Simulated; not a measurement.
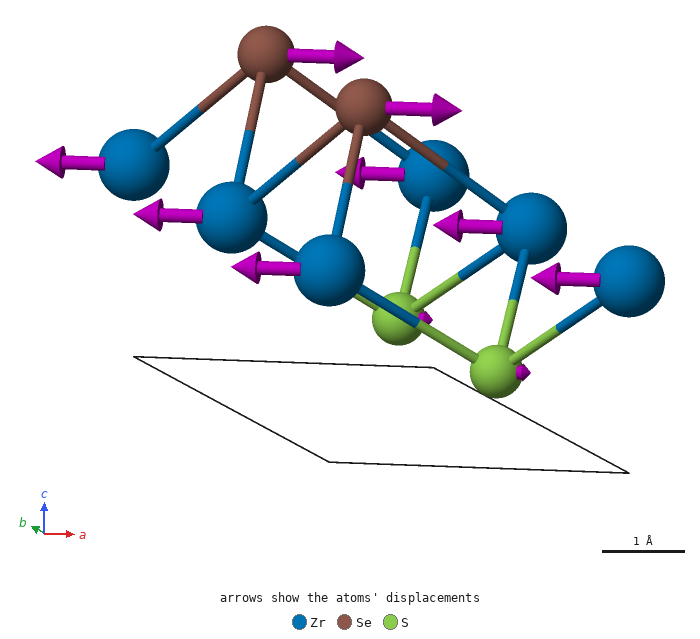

The lowest optical mode of a free-standing layer of ZrSeS (a generated structure), space group P3m1 (No. 156), at the zone centre. Displacements are drawn as purple arrows; their common scale and sign are arbitrary. The picture is a ball-and-stick view of the 1 × 2 repeat of the cell, outlined in the plane, without the vacuum, seen slightly off an axis.

Computed with DFT PBE, scalar-relativistic, plane waves, PAW.

The input:
```yaml
crystal:
  lattice:
    - [3.7418206719, 0.0, 0.0]
    - [-1.8709103359, 3.2405117583, 0.0]
    - [0.0, 0.0, 29.7855742]
  atoms:
    - { symbol: Zr, position: [0.0, 0.0, 0.2815595361] }
    - { symbol: Se, position: [0.3333333333, 0.6666666667, 0.3365666933] }
    - { symbol: S, position: [0.6666666667, 0.3333333333, 0.2349713066] }
  periodic: [true, true, false]
basis:
  ecutwfc: 420
kpoints:
  mp_grid: { grid: [9, 9, 1] }
hamiltonian:
  xc: pbe
scf:
  occupations: { method: fixed }
output:
  eigenvalues: true
phonons:
  method: dfpt
  eigenvectors: true
```

Run as
```bash
dft run input.yaml --threads 1 --pin off --max-ram 2048MiB --backend cpu --events-out ev --progress --plain --runs-dir out
```

Frequencies are those without the non-analytic (LO–TO) term.

Question: Is the structure stable against all modes at this point?

Answer: Yes: this softest mode has a real frequency, and so have all others here. That speaks for this wave vector alone: the rest of the zone isn't judged here. This is the E mode (doubly degenerate; one member of the set is drawn) at 107 cm⁻¹, the lowest optical level, infrared- and Raman-active by symmetry. The Se and S sublattices move against the Zr sublattice, along a of the drawn cell; the kinetic energy is shared as Se 50 %, Zr 49 %, S 1 %.

Cost: the PBE phonon run behind this took 3.1 min (wall time) on one thread of Arm Neoverse V1, with a peak memory of 1.1 GiB. The host was shared with other jobs. The program was a development build.
